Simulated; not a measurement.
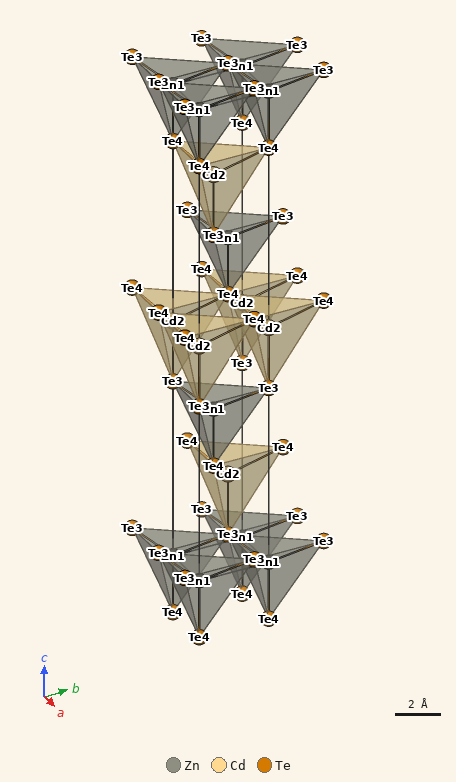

**Figure 1.** The structure as given in the input (polyhedral view of the cell 3 times as large as that of the calculation, set on its symmetry axes, seen slightly off an axis; polyhedra are completed across the faces of the cell; atoms are numbered from 1 in the order of the input). An atom can appear more than once, as a periodic image.

**ZnCdTe$_{2}$: one change and its effect**

System: ZnCdTe$_{2}$ (4 atoms in the cell).
Method of the first run: DFT, r2SCAN, plane waves, PAW, no spin polarisation.

The structure was built on a prototype by a generator; it need not be a known phase. The geometry comes from this level: r2SCAN. Text and figures count atoms from 1; the logs count them from 0 in places.

## Input, the first run
```yaml
crystal:
  lattice:
    - [2.2356527949, 1.2907547429, 7.3567496934]
    - [-2.2356527949, 1.2907547429, 7.3567496934]
    - [0.0, -2.5815094859, 7.3567496934]
  atoms:
    - { symbol: Zn, position: [1.0004832517, 0.0004832517, 0.0004832517] }
    - { symbol: Cd, position: [0.4984410944, 0.4984410944, 0.4984410944] }
    - { symbol: Te, position: [0.3704251551, 0.3704251551, 0.3704251551] }
    - { symbol: Te, position: [0.8806504988, 0.8806504988, 0.8806504988] }
kpoints:
  mp_grid: { grid: [4, 4, 4] }
hamiltonian:
  xc: r2scan
scf:
  occupations: { method: fixed }
  n_extra_bands: 5
output:
  forces: true
  stress: true
  eigenvalues: true
```

Launched with:
```bash
dft run input.yaml --threads 4 --pin off --max-ram 3686MiB --backend cpu --events-out ev --progress --plain --runs-dir out
```

Hardware: 4 threads of Arm Neoverse N1, 112 GiB of memory available, shared host.

## Output, shortened to warnings, some set-up lines, iterations and results (the first run)
```
Basis set: ecut = 500 eV, 3273 PW (Γ), FFT grids on a1−a3, a2−a3, a3, exchange–correlation on 144×144×240 points (64 copies of the dense FFT grid, shifted against one another)
Symmetry: 6 space group operations
k-points: 13 of 64 (time reversal used)
Initial density: superposition of atomic densities (neutral atoms: chi_scale 0, normalization atom), corrected by the library's trained network
[...]
SCF iter   1: F=—  HF=-25585.618996 eV  |F-HF|=—  |Δ(HF+E_count)|=         —  Δρ=9.20e-3  dr2=5.18e-2  dr2_τ=1.32e-2  ethr=1.77e-3  ⟨swp⟩=5.0  Hψ=1593  notcnv=0  defer=38
SCF iter   2: F=—  HF=-25585.622307 eV  |F-HF|=—  |Δ(HF+E_count)|=   3.31e-3  Δρ=2.11e-3  dr2=3.81e-3  dr2_τ=5.76e-4  ethr=8.10e-5  ⟨swp⟩=2.5  Hψ=847  notcnv=0  defer=38
SCF iter   3: F=—  HF=-25585.621370 eV  |F-HF|=—  |Δ(HF+E_count)|=   9.37e-4  Δρ=2.17e-3  dr2=2.97e-3  dr2_τ=1.54e-4  ethr=5.95e-6  ⟨swp⟩=2.0  Hψ=673  notcnv=0  defer=39
SCF iter   4: F=—  HF=-25585.621851 eV  |F-HF|=—  |Δ(HF+E_count)|=   4.81e-4  Δρ=7.89e-4  dr2=5.10e-4  dr2_τ=2.08e-5  ethr=4.64e-6  ⟨swp⟩=2.0  Hψ=634  notcnv=0  defer=39
SCF iter   5: F=—  HF=-25585.621982 eV  |F-HF|=—  |Δ(HF+E_count)|=   1.31e-4  Δρ=1.72e-4  dr2=4.38e-5  dr2_τ=2.31e-6  ethr=7.97e-7  ⟨swp⟩=2.6  Hψ=892  notcnv=0  defer=37
SCF iter   6: F=—  HF=-25585.621970 eV  |F-HF|=—  |Δ(HF+E_count)|=   1.19e-5  Δρ=3.80e-5  dr2=2.49e-6  dr2_τ=2.50e-8  ethr=6.84e-8  ⟨swp⟩=2.0  Hψ=680  notcnv=0  defer=14
SCF iter   7: F=—  HF=-25585.621971 eV  |F-HF|=—  |Δ(HF+E_count)|=   9.71e-7  Δρ=1.15e-5  dr2=2.29e-7  dr2_τ=2.81e-9  ethr=3.89e-9  ⟨swp⟩=2.0  Hψ=879  notcnv=0  defer=14
SCF iter   8: F=-25585.621971 eV  HF=-25585.621971 eV  |F-HF|=6.26e-10  |Δ(HF+E_count)|=   5.35e-8  Δρ=4.24e-6  dr2=2.36e-8  dr2_τ=8.00e-10  ethr=1.56e-10  ⟨swp⟩=11.5  …
SCF 1 converged in 8 iterations: F = -25585.621971 eV  dr2 = 2.36e-8
SCF converged after 8 iterations
Free energy (F): -25585.621971 eV
Harris-Foulkes:  -25585.621971 eV  (|F-HF|=6.26e-10)
Internal energy: -25585.621971 eV  (E = F + TS)
E sigma→0 (E₀):  -25585.621971 eV
Fermi energy:    6.808714 eV
--- Per-component energies (eV) ---
  E_band       = -1128.905578
  E_kinetic    = 995.829574
  E_local      = -8870.888143  (includes V_loc(G=0)·N_el)
  E_nonlocal   = 32.347554
  E_hartree    = 4479.299052
  E_xc         = -521.795148
  E_vxc        = -521.752166  (∫ρ·V_xc dr)
  E_paw        = -15330.417545  (= ΣΔE_a)
  E_vpaw       = -1756.944769  (= ΣTr[D̂ρ^β])
  E_aug_tail   = -0.000106  (compensation charges beyond the density's cutoff)
  E_vtau       = 33.910754  (kinetic-family band-sum trace: ∫τ·v_τ [+ j·A + Jᵃ·Aᵃ] dr)
  E_ewald      = -6369.819531
  E_core_change = -0.177678  (= ΣΔE_core)
  E_smearing   = -0.000000  (= −TS)
  E_closure    = -0.000000  (closes the sum)
  Σ components = -25585.621971   (vs F -25585.621971, Δ=0.00e0)
--- Forces (eV/Å), atoms counted from 1 ---
  atom   1  Zn     0.00000000     0.00000000    -0.01356803
  atom   2  Cd     0.00000000     0.00000000    -0.01375615
  atom   3  Te     0.00000000    -0.00000000     0.00667972
  atom   4  Te     0.00000000    -0.00000000     0.02065009
  max |Σ_I F_I| component: 5.62e-6 eV/Å
--- Stress (GPa, compression-positive) ---
        0.225875       0.000000       0.000000
        0.000000       0.225875       0.000000
        0.000000       0.000000      -0.122649
  P = ⅓ Tr σ = 0.1097 GPa (1.097 kbar)
```

The second run used a changed input.

## The two runs side by side

| quantity | the first run | the second run |
| --- | --- | --- |
| outcome | converged | converged |
| free energy per atom (eV) | −6396.4055 | −6396.5680 |
| gap on the mesh (eV) | 1.22 | 1.22 |
| pressure (GPa) | 0.11 | −0.71 |
| largest force (eV/Å) | 0.021 | 0.020 |
| SCF iterations | 8 | 8 |
| irreducible k-points | 13 | 13 |
| plane waves at Γ | 3273 | 3273 |
| wall time (shared host) | 7.4 s | 7.5 s |

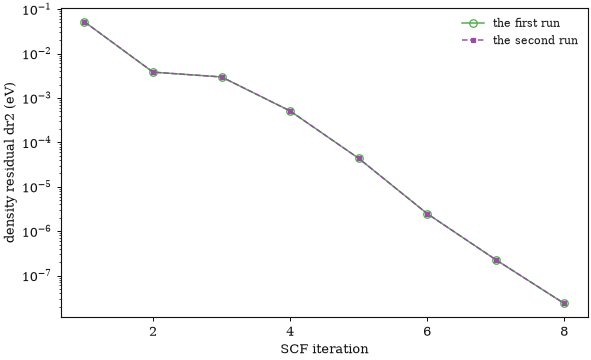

**Figure 2.** Convergence of the two runs: density residual dr2 against the SCF iteration. The first run takes 8 iterations in all, and the second run takes 8.

What was changed in the input?

The change (lines with − go, lines with + come):
```diff
+  dispersion: d3bj
```

The total energies belong to different models, so their difference says nothing on which is more stable or more accurate. The pressure goes from 0.11 to −0.71 GPa. The dispersion correction adds attraction between all atoms, which pulls the cell inwards and lowers the pressure. The number of SCF iterations is the same.

## Output, shortened to warnings, some set-up lines, iterations and results (the second run)
```
Warning: the engine holds no damping parameters fitted to this dispersion correction and functional, so the run takes those fitted to r2scan beside the three-body term, which d3bj leaves out (hamiltonian.dispersion, under Limitations)
Basis set: ecut = 500 eV, 3273 PW (Γ), FFT grids on a1−a3, a2−a3, a3, exchange–correlation on 144×144×240 points (64 copies of the dense FFT grid, shifted against one another)
Symmetry: 6 space group operations
k-points: 13 of 64 (time reversal used)
Initial density: superposition of atomic densities (neutral atoms: chi_scale 0, normalization atom), corrected by the library's trained network
[...]
SCF iter   1: F=—  HF=-25586.268970 eV  |F-HF|=—  |Δ(HF+E_count)|=         —  Δρ=9.20e-3  dr2=5.18e-2  dr2_τ=1.32e-2  ethr=1.77e-3  ⟨swp⟩=5.0  Hψ=1593  notcnv=0  defer=38
SCF iter   2: F=—  HF=-25586.272281 eV  |F-HF|=—  |Δ(HF+E_count)|=   3.31e-3  Δρ=2.11e-3  dr2=3.81e-3  dr2_τ=5.76e-4  ethr=8.10e-5  ⟨swp⟩=2.5  Hψ=847  notcnv=0  defer=38
SCF iter   3: F=—  HF=-25586.271344 eV  |F-HF|=—  |Δ(HF+E_count)|=   9.37e-4  Δρ=2.17e-3  dr2=2.97e-3  dr2_τ=1.54e-4  ethr=5.95e-6  ⟨swp⟩=2.0  Hψ=673  notcnv=0  defer=39
SCF iter   4: F=—  HF=-25586.271825 eV  |F-HF|=—  |Δ(HF+E_count)|=   4.81e-4  Δρ=7.89e-4  dr2=5.10e-4  dr2_τ=2.08e-5  ethr=4.64e-6  ⟨swp⟩=2.0  Hψ=634  notcnv=0  defer=39
SCF iter   5: F=—  HF=-25586.271956 eV  |F-HF|=—  |Δ(HF+E_count)|=   1.31e-4  Δρ=1.72e-4  dr2=4.38e-5  dr2_τ=2.31e-6  ethr=7.97e-7  ⟨swp⟩=2.6  Hψ=892  notcnv=0  defer=37
SCF iter   6: F=—  HF=-25586.271944 eV  |F-HF|=—  |Δ(HF+E_count)|=   1.19e-5  Δρ=3.80e-5  dr2=2.49e-6  dr2_τ=2.50e-8  ethr=6.84e-8  ⟨swp⟩=2.0  Hψ=680  notcnv=0  defer=14
SCF iter   7: F=—  HF=-25586.271945 eV  |F-HF|=—  |Δ(HF+E_count)|=   9.71e-7  Δρ=1.15e-5  dr2=2.29e-7  dr2_τ=2.81e-9  ethr=3.89e-9  ⟨swp⟩=2.0  Hψ=879  notcnv=0  defer=14
SCF iter   8: F=-25586.271945 eV  HF=-25586.271945 eV  |F-HF|=6.29e-10  |Δ(HF+E_count)|=   5.35e-8  Δρ=4.24e-6  dr2=2.36e-8  dr2_τ=8.00e-10  ethr=1.56e-10  ⟨swp⟩=11.5  …
SCF 1 converged in 8 iterations: F = -25586.271945 eV  dr2 = 2.36e-8
SCF converged after 8 iterations
Free energy (F): -25586.271945 eV
Harris-Foulkes:  -25586.271945 eV  (|F-HF|=6.29e-10)
Internal energy: -25586.271945 eV  (E = F + TS)
E sigma→0 (E₀):  -25586.271945 eV
Fermi energy:    6.808714 eV
--- Per-component energies (eV) ---
  E_band       = -1128.905578
  E_kinetic    = 995.829574
  E_local      = -8870.888143  (includes V_loc(G=0)·N_el)
  E_nonlocal   = 32.347554
  E_hartree    = 4479.299052
  E_xc         = -521.795148
  E_vxc        = -521.752166  (∫ρ·V_xc dr)
  E_paw        = -15330.417545  (= ΣΔE_a)
  E_vpaw       = -1756.944769  (= ΣTr[D̂ρ^β])
  E_aug_tail   = -0.000106  (compensation charges beyond the density's cutoff)
  E_vtau       = 33.910754  (kinetic-family band-sum trace: ∫τ·v_τ [+ j·A + Jᵃ·Aᵃ] dr)
  E_ewald      = -6369.819531
  E_disp       = -0.649974  (pairwise vdW)
  E_core_change = -0.177678  (= ΣΔE_core)
  E_smearing   = -0.000000  (= −TS)
  E_closure    = -0.000000  (closes the sum)
  Σ components = -25586.271945   (vs F -25586.271945, Δ=0.00e0)
--- Forces (eV/Å), atoms counted from 1 ---
  atom   1  Zn     0.00000000     0.00000000    -0.01339745
  atom   2  Cd     0.00000000     0.00000000    -0.01403374
  atom   3  Te     0.00000000    -0.00000000     0.00755316
  atom   4  Te     0.00000000    -0.00000000     0.01988365
  max |Σ_I F_I| component: 5.62e-6 eV/Å
--- Stress (GPa, compression-positive) ---
       -0.597270       0.000000       0.000000
        0.000000      -0.597270       0.000000
        0.000000       0.000000      -0.948413
  P = ⅓ Tr σ = -0.7143 GPa (-7.143 kbar)
```

For the second run: Warnings: the dispersion correction has no parameters fitted for this combination and takes those fitted for r2SCAN with other terms.
